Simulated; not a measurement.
Structure (in its standard cell), the end point of a relaxation with the program, DFT, LDA (PW92), plane waves (420 eV) with PAW, scalar-relativistic; the starting structure was generated, so it need not be a known form of this composition:

```cif
data_structure
_symmetry_space_group_name_H-M 'P6/mmm'
_symmetry_Int_Tables_number 191
_cell_length_a 7.6841
_cell_length_b 7.6841
_cell_length_c 4.5926
_cell_angle_alpha 90.000
_cell_angle_beta 90.000
_cell_angle_gamma 120.000
_cell_volume 234.84
loop_
_atom_site_label
_atom_site_type_symbol
_atom_site_symmetry_multiplicity
_atom_site_Wyckoff_symbol
_atom_site_fract_x
_atom_site_fract_y
_atom_site_fract_z
_atom_site_occupancy
Rb1 Rb 1 a 0.00000 0.00000 0.00000 1
Rb2 Rb 2 d 0.33333 0.66667 0.50000 1
```

Question: Predict the [001] zone-axis pattern (100 kV, kinematic, B = 0.5 Å²).

Answer: The spots form a hexagonal net with both shortest vectors at d = 3.84 Å, 60.0° apart. They are 2 -1 0 and 1 1 0. The pattern has symmetry 6mm. Reflections such as 1 0 0, 0 1 0, 1 -1 0 are allowed by the space group alone, but for these atoms absent or too weak to see.

Strongest reflections with d > 1.18 Å, one of each family (|F|² from tabulated Gaussian fits of the electron scattering factors, times a small damping for the curvature of the Ewald sphere):

```json
{"hkl": "2 -1 0", "d (Å)": "3.842", "I (strongest = 100)": "100"}
{"hkl": "3 0 0", "d (Å)": "2.218", "I (strongest = 100)": "43"}
{"hkl": "4 -2 0", "d (Å)": "1.921", "I (strongest = 100)": "32"}
{"hkl": "5 -1 0", "d (Å)": "1.452", "I (strongest = 100)": "17"}
{"hkl": "6 -3 0", "d (Å)": "1.281", "I (strongest = 100)": "12"}
```

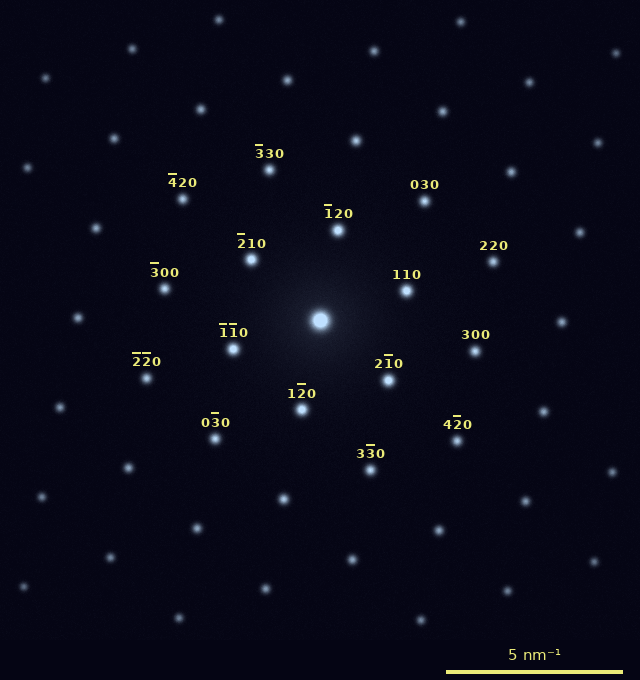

Calculated pattern, seen from the source side with [001] pointing towards the source.

Timing: the run behind this (3 atoms in its input) took 8.9 s on 2 threads (processor not recorded). The program was a development build.
